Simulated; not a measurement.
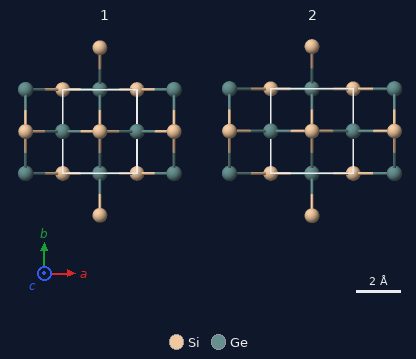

Two geometries of a crystal of SiGe (a generated structure, set up in Pmmm) (coarse preliminary run), drawn at one scale. One is the start of a relaxation, the other its converged end. A ball-and-stick model of the cell of the calculation, seen along the c axis.

Computed with DFT PBE, scalar-relativistic, plane waves, PAW. Set-up: plane-wave cutoff 420 eV; k-point mesh 6 × 4 × 2; occupations gaussian; smearing width 0.1 eV; no spin polarisation; cell and atoms relaxed; force threshold 0.04 eV/Å; at most 70 steps.

Which one is relaxed?

Structure 2 is the relaxed one. The largest moves relative to the cell, 0.062 Å, are those of Si atoms. Largest moves by element: Si 0.062 Å, Ge 0.048 Å. The drawn cell changes as follows: a 3.382 → 3.756 Å (+11.1 %), b 3.817 → 3.852 Å (+0.9 %), c 8.819 → 9.452 Å (+7.2 %); the volume changes by +20.1 %. Near-neighbour distances that change, for instance: Ge–Si 2.307 → 2.490 Å, Ge–Si 2.292 → 2.423 Å. Among the angles between lasting bonds that change: Ge–Si–Ge 112.8° → 105.3°, Si–Ge–Si 112.8° → 105.3°, Si–Ge–Si 85.8° → 81.6°. The space group stays Pmmm (No. 47). Over 4 accepted moves (5 points after the start) the energy falls by 237 meV per atom. Largest force component: 0.34 eV/Å at the start, 0.016 eV/Å at the end. The pressure goes from 18.58 to 0.15 GPa. The SCF was repeated once at an unchanged geometry on a basis and grid sized afresh for the cell, which shifted the energy by 2.8 meV per atom at most.

Limits of the set-up: the k-point mesh is coarse for a cell with partly filled bands.

Time and hardware: the PBE cell relaxation behind this (6 atoms in its input) took 40 s on one thread of Arm Neoverse V2, with a peak memory of 0.41 GiB. The command was `dft run input.yaml --threads 1 --pin off --max-ram 2560MiB --backend cpu --events-out ev --progress --plain --runs-dir out`. The host was shared with other jobs. The program was a development build.
